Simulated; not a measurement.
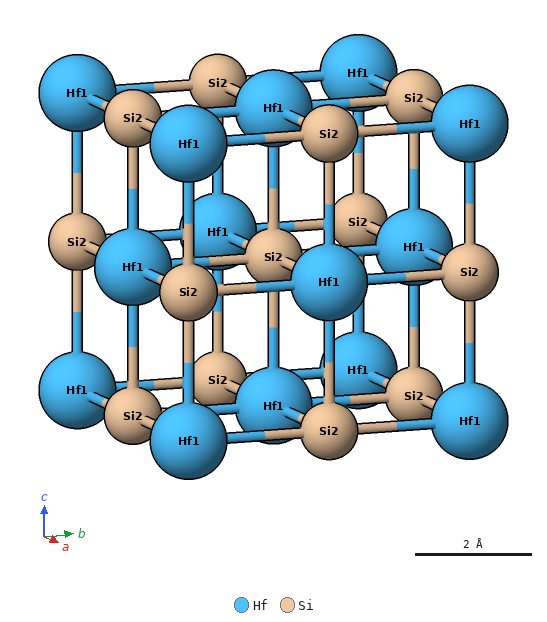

Fig. 1: The input geometry (ball-and-stick view of the cell 4 times as large as that of the calculation, set on its symmetry axes, seen slightly off an axis; atoms are numbered from 1 in the order of the input). Near neighbours in the crystal (not all of them lie inside the picture): Hf has 6 Si at 2.61 Å; Si has 6 Hf at 2.61 Å.

Geometry relaxation of HfSi

HfSi (Fm-3m, 2 atoms in the cell), computed with DFT, PBE, all-electron LAPW, scalar-relativistic, no spin polarisation.

It belongs to a series of runs on one base structure; here: rocksalt relaxed under pressure, LAPW. Figures and captions count atoms from 1; the log counts them from 0 in places.

### Output
```
The last accepted step is kept in [file] (removed where the run ends without a failure and the disk answers)
LAPW: plane waves up to 8.773 Å⁻¹, error target 5.0e-4 eV per atom; small_component_spin mean_spin; Si in spheres of 1.103 Å, 12 of its electrons in bands, Dirac shells []; Hf in spheres of 1.426 Å, 42 of its electrons in bands, Dirac shells [] (how accurate: hamiltonian.pseudopotentials.lapw.basis_error, Limitations)
Engine: dft, aarch64-unknown-linux-gnu
Pseudopotentials: kind: all_electron
Pseudopotential: Hf, LAPW, valence charge 42, lapw/all_electron/scalar/gaussian/Hf, Koelling and Harmon's equation, gaussian nucleus
Pseudopotential: Si, LAPW, valence charge 12, lapw/all_electron/scalar/gaussian/Si, Koelling and Harmon's equation, gaussian nucleus
Functional definition: PBE
  parameter kappa = 0.804
  parameter beta = 0.06672455060314922
  exchange = pbe_x(kappa = kappa, mu = beta*pi^2/3)
  correlation = pbe_c(beta = beta)
Crystal: 2 atoms, lattice volume = 35.421 Å³
Basis set: ecut = 293.25183567002756 eV, 411 PW (Γ), exchange–correlation at level 2
Bands: 33, of which v1, the nominal top of the filled ones, is band 27 counted from 1 (26 counted from 0)
Symmetry: 48 space group operations
Space group: Fm-3m (ITA 225), of the structure as read, at distance tolerance 3.3e-5 Å
k-points: 84 of 2197
Non-local potential: Hf, projectors of the file, none
Non-local potential: Si, projectors of the file, none
Initial density: superposition of atomic densities (chi_scale 0.1, normalization cell, long waves kept (reshape's long-wave potential 0.00 eV rms))
Initial wavefunctions: plane waves of lowest kinetic energy (no species holds an atomic orbital)
Functional: x = pbe(κ = 0.804, μ = 0.2195149727645171), c = pbe(β = 0.06672455060314922)
iter 1 solved again at ethr=1.24e-3 eV; its pass at ethr=1.00e-1 eV (dr2=6.72e-1 eV) is discarded
SCF iter   1: F=—  HF=-418143.826836 eV  |F-HF|=—  |Δ(HF+E_count)|=         —  Δρ=3.55e-2  dr2=6.73e-1  ethr=1.24e-3  ⟨swp⟩=2.0  Hψ=17076  notcnv=0
preconditioner: auto → Kerker (q_TF=auto, 2.927 Å⁻¹)  [metal: Δε(μ)=0.060 eV  Ē_g=17.376 eV  σ=0.100 eV  W_gap=0.15  n_scr=14 (ndim 8)  ℏωp=33.0 eV  f_vac=0.000  D(μ)=0.53/eV (n_scr^D=0)]
SCF iter   2: F=—  HF=-418143.600242 eV  |F-HF|=—  |Δ(HF+E_count)|=   2.27e-1  Δρ=1.92e-2  dr2=1.87e-1  ethr=1.24e-3  ⟨swp⟩=2.0  Hψ=8228  notcnv=0
SCF iter   3: F=—  HF=-418143.578820 eV  |F-HF|=—  |Δ(HF+E_count)|=   2.14e-2  Δρ=1.37e-2  dr2=1.05e-1  ethr=3.47e-4  ⟨swp⟩=2.0  Hψ=8018  notcnv=0
SCF iter   4: F=—  HF=-418143.551272 eV  |F-HF|=—  |Δ(HF+E_count)|=   2.75e-2  Δρ=6.49e-3  dr2=2.44e-2  ethr=1.95e-4  ⟨swp⟩=2.0  Hψ=7468  notcnv=0
iter 5 solved again at ethr=8.62e-7 eV; its pass at ethr=4.51e-5 eV (dr2=4.66e-4 eV) is discarded
SCF iter   5: F=—  HF=-418143.550609 eV  |F-HF|=—  |Δ(HF+E_count)|=         —  Δρ=1.13e-3  dr2=4.65e-4  ethr=8.62e-7  ⟨swp⟩=2.0  Hψ=13789  notcnv=0
the basis was enlarged: its passes take 266.2 KiB over the memory plan, 2 of 2 planned eigensolver slots
SCF iter   6: F=—  HF=-418143.550673 eV  |F-HF|=—  |Δ(HF+E_count)|=   6.46e-5  Δρ=4.77e-4  dr2=1.01e-4  ethr=8.60e-7  ⟨swp⟩=2.0  Hψ=8021  notcnv=0
SCF iter   7: F=—  HF=-418143.550669 eV  |F-HF|=—  |Δ(HF+E_count)|=   3.99e-6  Δρ=1.82e-4  dr2=1.73e-5  ethr=1.88e-7  ⟨swp⟩=2.0  Hψ=8021  notcnv=0
SCF iter   8: F=—  HF=-418143.550666 eV  |F-HF|=—  |Δ(HF+E_count)|=   3.61e-6  Δρ=4.20e-5  dr2=8.11e-7  ethr=3.20e-8  ⟨swp⟩=2.0  Hψ=8021  notcnv=0
SCF iter   9: F=—  HF=-418143.550666 eV  |F-HF|=—  |Δ(HF+E_count)|=   4.91e-8  Δρ=1.69e-5  dr2=1.12e-7  ethr=1.50e-9  ⟨swp⟩=2.0  Hψ=8021  notcnv=0
SCF iter  10: F=-418143.550666 eV  HF=-418143.550666 eV  |F-HF|=0.00e0  |Δ(HF+E_count)|=   1.63e-9  Δρ=2.25e-6  dr2=1.30e-9  ethr=2.07e-10  ⟨swp⟩=2.3  Hψ=8051  notcnv=0
SCF 1 converged in 10 iterations: F = -418143.550666 eV  dr2 = 1.30e-9
relax step   1: F+E_penalty+E_count = -418143.55066566 eV  Δ(F+E_penalty+E_count) = +0.000e0 eV  max|allowed force component| = 5.456e-30 eV/Å  Δτ_max = 0.0000 Å  P = +10.971 GPa  Ω = 35.421 Å³  (10 SCF iters, accepted)
Initial density: handed on by an earlier stage of this run
Initial wavefunctions: those handed on with the density
iter 1 solved again at ethr=1.67e-12 eV; its pass at ethr=1.00e-1 eV (dr2=9.00e-10 eV) is discarded
SCF iter   1: F=—  HF=-418143.550666 eV  |F-HF|=—  |Δ(HF+E_count)|=         —  Δρ=1.95e-6  dr2=8.96e-10  ethr=6.96e-12 (applied; sched 1.67e-12)  ⟨swp⟩=5.0  Hψ=13850  notcnv=0
preconditioner: auto → Kerker (q_TF=auto, 2.927 Å⁻¹)  [metal: Δε(μ)=0.054 eV  Ē_g=18.150 eV  σ=0.100 eV  W_gap=0.13  n_scr=14 (ndim 8)  ℏωp=33.0 eV  f_vac=0.000  D(μ)=0.55/eV (n_scr^D=0)]
SCF iter   2: F=-418143.550666 eV  HF=-418143.550666 eV  |F-HF|=1.28e-9  |Δ(HF+E_count)|=   6.75e-9  Δρ=1.32e-6  dr2=4.27e-10  ethr=7.67e-12 (applied; sched 1.66e-12)  ⟨swp⟩=2.0  Hψ=8021  notcnv=0
SCF 2 converged in 2 iterations: F = -418143.550666 eV  dr2 = 4.27e-10
relax step   2: F+E_penalty+E_count = -418143.55066566 eV  Δ(F+E_penalty+E_count) = -9.313e-10 eV  max|allowed force component| = 8.546e-30 eV/Å  Δτ_max = 0.0000 Å  P = +10.971 GPa  Ω = 35.421 Å³  stress off target by 2.93e-2 GPa  SCF on the basis re-selected at this cell (its energy is not comparable with the rows above)  (2 SCF iters)
```

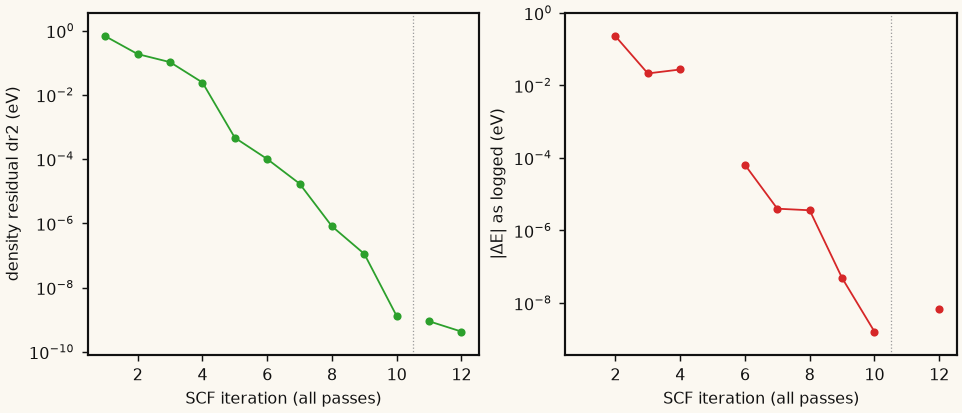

Fig. 2: Convergence of the self-consistent field: density residual dr2 and size of the energy change against the SCF iteration. The dotted lines part the SCF passes of the relaxation: geometry steps, rejected trials and re-solves on a re-selected basis. The passes take 10 and 2 iterations.

```
basis re-selected at this cell: Δ(F+E_penalty+E_count) = -9.313e-10 eV, ΔP = +0.000 GPa vs the last step (what re-selecting the basis moved, after the strain that the cell walked since its last selection, with what the two solves' SCF thresholds leave and, on support functions, any second-order correction that the steps lacked; it is no measure of the basis error at this ecutwfc). This SCF's stress stands 2.93e-2 GPa from its target on what of the cell is left free (relax.cell.stress_tol is 3.00e-2 GPa) and its largest allowed force component is 8.55e-30 eV/Å (relax.f_tol is 5.00e-3 eV/Å): within both
SCF converged after 2 iterations
Free energy (F): -418143.550666 eV
Harris-Foulkes:  -418143.550666 eV  (|F-HF|=1.28e-9)
Internal energy: -418143.532463 eV  (E = F + TS)
E sigma→0 (E₀):  -418143.541564 eV
Entropy (-TS):   -0.018203 eV (-9.101 meV/atom)
Fermi energy:    17.345931 eV
--- Per-component energies (eV) ---
  E_band       = -4617.053508
  E_kinetic    = 464400.453483
  E_xc         = -8986.115836
  E_electrostatic = -873557.870109  (all electrons and nuclei)
  E_smearing   = -0.018203  (= −TS)
  E_closure    = 0.000000  (closes the sum)
  E_atoms      = -418129.777913  (free atoms, spherical and without spin; not in F)
  Σ components = -418143.550666   (vs F -418143.550666, Δ=0.00e0)
  Basis errors (estimates in eV, not in F): energy 1.7e-4 per atom: plane waves 1.5e-4 (8.6e-5 summed), levels above the bands 2.4e-41, relativity 2.4e-8, radial functions 1.6e-5, core shells 3.0e-8; eigenvalues (radial functions only) 3.7e-7; not estimated: angular momenta, meshes, grids; target (lapw.basis_error) 5.0e-4; muffin-tin radii Si 1.103 Å, Hf 1.426 Å
--- Forces (eV/Å), atoms counted from 1 ---
  atom   1  Hf    -0.00000000     0.00000000    -0.00000000
  atom   2  Si     0.00000000    -0.00000000    -0.00000000
  max |Σ_I F_I| component: 1.03e-29 eV/Å
--- Stress (GPa, compression-positive) ---
       10.970746      -0.000000       0.000000
       -0.000000      10.970746       0.000000
        0.000000       0.000000      10.970746
  P = ⅓ Tr σ = 10.9707 GPa (109.707 kbar)
--- Band table (eV; the first three rows and the last of 84) ---
  k-point 0: bands = ["-355.9982", "-355.9982", "-355.9982", "-183.8679", "-183.8679", "-183.8679", "-183.8457", "-183.8457", "-115.6831", "-71.7059", "-71.7059", "-71.7059", "-44.3798", "-13.0255", "-13.0255", "-13.0255", "5.6129", "5.6233", "5.6233", "5.6233", "5.6513", "5.6513", "5.6513", "6.6559", "17.4409", "17.4409", "17.4409", "18.2839", "18.2839", "20.0217", "20.0217", "20.0217", "25.7905"]
  k-point 1: bands = ["-355.9982", "-355.9982", "-355.9982", "-183.8679", "-183.8679", "-183.8679", "-183.8457", "-183.8457", "-115.6831", "-71.7059", "-71.7059", "-71.7059", "-44.3793", "-13.0384", "-13.0271", "-13.0271", "5.6137", "5.6219", "5.6245", "5.6245", "5.6499", "5.6499", "5.6513", "6.7774", "17.0937", "17.3965", "17.3965", "17.9619", "17.9619", "19.9873", "20.6444", "20.6444", "26.0851"]
  k-point 2: bands = ["-355.9982", "-355.9982", "-355.9982", "-183.8679", "-183.8679", "-183.8679", "-183.8457", "-183.8457", "-115.6831", "-71.7059", "-71.7059", "-71.7059", "-44.3780", "-13.0739", "-13.0315", "-13.0315", "5.6155", "5.6192", "5.6279", "5.6279", "5.6464", "5.6464", "5.6515", "7.1338", "16.2324", "16.8432", "16.8432", "18.0792", "18.0792", "19.9157", "21.8366", "21.8366", "26.8061"]
  k-point 83: bands = ["-355.9982", "-355.9982", "-355.9982", "-183.8679", "-183.8679", "-183.8679", "-183.8457", "-183.8457", "-115.6831", "-71.7060", "-71.7060", "-71.7060", "-44.3692", "-13.1708", "-13.1531", "-13.1045", "5.6285", "5.6307", "5.6321", "5.6333", "5.6345", "5.6433", "5.6441", "9.9879", "14.0178", "14.4172", "14.9270", "19.8408", "19.9541", "20.7582", "21.8101", "23.0926", "27.8902"]
--- Relaxed structure (1 steps of the walk, 1 accepted, 1 SCFs on fresh bases) ---
  F+E_penalty+E_count = -418143.55066566 eV   max|allowed force component| = 8.546e-30 eV/Å   (the final SCF, on the basis selected at the relaxed cell)
  cell:  # Å, volume = 35.4208 Å³
    - [0.0, 2.6066115932, 2.6066115932]
    - [2.6066115932, 0.0, 2.6066115932]
    - [2.6066115932, 2.6066115932, 0.0]
  atoms:
    - { symbol: Hf, position: [0.0, 0.0, 0.0] }
    - { symbol: Si, position: [0.49999999999999994, 0.49999999999999994, 0.49999999999999994] }
```

### Trajectory as extended XYZ (Å, eV, eV/Å), 2 frames, from step=1 to step=2
```
2
Lattice="0.0000 2.6066 2.6066 2.6066 0.0000 2.6066 2.6066 2.6066 0.0000" Properties=species:S:1:pos:R:3:forces:R:3 step=1 energy=-418143.55067 pressure_GPa=10.97
Hf    0.0000    0.0000    0.0000    0.0000   0.0000   0.0000
Si    2.6066    2.6066    2.6066    0.0000   0.0000   0.0000
2
Lattice="0.0000 2.6066 2.6066 2.6066 0.0000 2.6066 2.6066 2.6066 0.0000" Properties=species:S:1:pos:R:3:forces:R:3 step=2 energy=-418143.55067 pressure_GPa=10.97
Hf    0.0000    0.0000    0.0000    0.0000   0.0000   0.0000
Si    2.6066    2.6066    2.6066    0.0000   0.0000   0.0000
```

This output came from the following input.

### Input file
```yaml
crystal:
  lattice:
    - [0.0, 2.6066115932, 2.6066115932]
    - [2.6066115932, 0.0, 2.6066115932]
    - [2.6066115932, 2.6066115932, 0.0]
  atoms:
    - { symbol: Hf, position: [0.0, 0.0, 0.0] }
    - { symbol: Si, position: [0.5, 0.5, 0.5] }
kpoints:
  mp_grid: { grid: [13, 13, 13] }
scf:
  occupations: { method: fermi_dirac, width: 0.1 }
hamiltonian:
  xc: pbe
  pseudopotentials: { kind: all_electron, lapw: { basis_error: 0.0005 } }
output:
  forces: true
  stress: true
  eigenvalues: true
relax:
  f_tol: 0.005
  max_steps: 12
  cell: { p_target: 11.0, stress_tol: 0.03 }
```

Command:
```bash
dft run input.yaml --threads 2 --pin off --max-ram 5120MiB --backend cpu --events-out ev --progress --plain --runs-dir out
```

### Results in brief

| quantity | value |
| --- | --- |
| outcome | converged |
| space group (tolerance 0.01 Å) | Fm-3m (225) |
| electrons in bands | 54 |
| free energy | −418143.5507 eV |
| Fermi energy | 17.346 eV |
| pressure | 10.97 GPa |
| final volume | 35.42 Å³ |
| largest force (length of the vector) at the end | under 0.001 eV/Å |
| final cell | a = 3.686 Å, b = 3.686 Å, c = 3.686 Å, α = 60.00°, β = 60.00°, γ = 60.00° |
| hardware | 2 threads of Arm Neoverse V2, 24 GiB of memory available, shared host |
| wall time | 20 s (CPU time 38 s) |
| peak memory | 0.51 GiB |

### Remarks

Spin–orbit coupling is left out, which matters for Hf. The cell was relaxed to the target pressure of the input; what is minimised is then the enthalpy E + pV.
